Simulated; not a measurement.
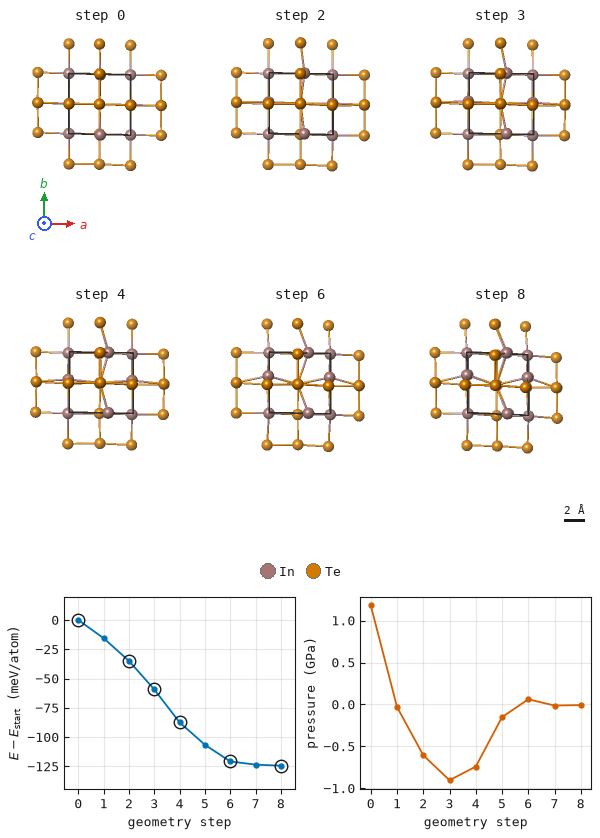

Frames of a relaxation of crystalline In₃Te₄ (a generated structure, set up in P1) (coarse preliminary run), marked on the history of the run. A ball-and-stick model of the cell of the calculation, seen along the c axis.

Theory: DFT PBE, scalar-relativistic, plane waves, PAW. Settings: plane-wave cutoff 420 eV; k-point mesh 4 × 4 × 4; occupations gaussian; smearing width 0.2 eV; no spin polarisation; cell and atoms relaxed; force threshold 0.025 eV/Å; at most 60 steps.

What happens along the run?

Answer. The run was cut off at its time limit before it had confirmed the relaxation, so the last structure need not be the relaxed one. An In atom moves most relative to the cell: 0.89 Å roughly along +a. Largest moves by element: In 0.89 Å, Te 0.38 Å. The drawn cell changes as follows: a 6.353 → 6.247 Å (−1.7 %), b 6.189 → 6.248 Å (+0.9 %), c 6.290 → 6.247 Å (−0.7 %), α 91.4° → 91.6°, β 91.5° → 93.4°, γ 91.3° → 93.3°; the volume changes by −1.7 %. Among the contacts that change: In–Te 3.021 → 3.484 Å, In–Te 3.086 → 3.416 Å, In–Te 3.142 → 3.419 Å, In–Te 3.217 → 3.481 Å. Bond angles that change, for instance: In–Te–In 92.7° → 130.9°, In–Te–In 94.8° → 131.0°, In–Te–In 93.6° → 129.0°. The space group stays P1 (No. 1). Over 8 geometry steps the energy falls by 124 meV per atom. The largest force component goes from 0.23 to 0.023 eV/Å. The pressure goes from 1.18 to −0.01 GPa. Cost: 8.4 min on 1 thread of Arm Neoverse V2 (shared host), peak memory 0.74 GiB. From step 0 to 2: In atoms move most (0.32 Å), volume +5.7 %, energy −34.9 meV per atom. From step 2 to 3: In atoms move most (0.20 Å), volume +0.3 %, energy −24.4 meV per atom. From step 3 to 4: an In atom moves most (0.20 Å), volume −2.0 %, energy −28.1 meV per atom. From step 4 to 6: an In atom moves most (0.38 Å), volume −4.6 %, energy −33.3 meV per atom. From step 6 to 8: an In atom moves most (0.12 Å), volume −0.8 %, energy −3.6 meV per atom.

```json
{"step": "0", "E − E(0), meV/atom": "0.00", "largest force component, eV/Å": "0.2266", "pressure, GPa": "1.18", "volume, Å³/atom": "35.298"}
{"step": "1", "E − E(0), meV/atom": "-15.53", "largest force component, eV/Å": "0.2019", "pressure, GPa": "-0.03", "volume, Å³/atom": "36.684"}
{"step": "2", "E − E(0), meV/atom": "-34.93", "largest force component, eV/Å": "0.3505", "pressure, GPa": "-0.61", "volume, Å³/atom": "37.299"}
{"step": "3", "E − E(0), meV/atom": "-59.29", "largest force component, eV/Å": "0.3338", "pressure, GPa": "-0.90", "volume, Å³/atom": "37.413"}
{"step": "4", "E − E(0), meV/atom": "-87.43", "largest force component, eV/Å": "0.2316", "pressure, GPa": "-0.74", "volume, Å³/atom": "36.653"}
{"step": "5", "E − E(0), meV/atom": "-106.52", "largest force component, eV/Å": "0.2552", "pressure, GPa": "-0.15", "volume, Å³/atom": "35.469"}
{"step": "6", "E − E(0), meV/atom": "-120.70", "largest force component, eV/Å": "0.0680", "pressure, GPa": "0.06", "volume, Å³/atom": "34.977"}
{"step": "7", "E − E(0), meV/atom": "-123.45", "largest force component, eV/Å": "0.0542", "pressure, GPa": "-0.01", "volume, Å³/atom": "34.807"}
{"step": "8", "E − E(0), meV/atom": "-124.32", "largest force component, eV/Å": "0.0233", "pressure, GPa": "-0.01", "volume, Å³/atom": "34.698"}
```
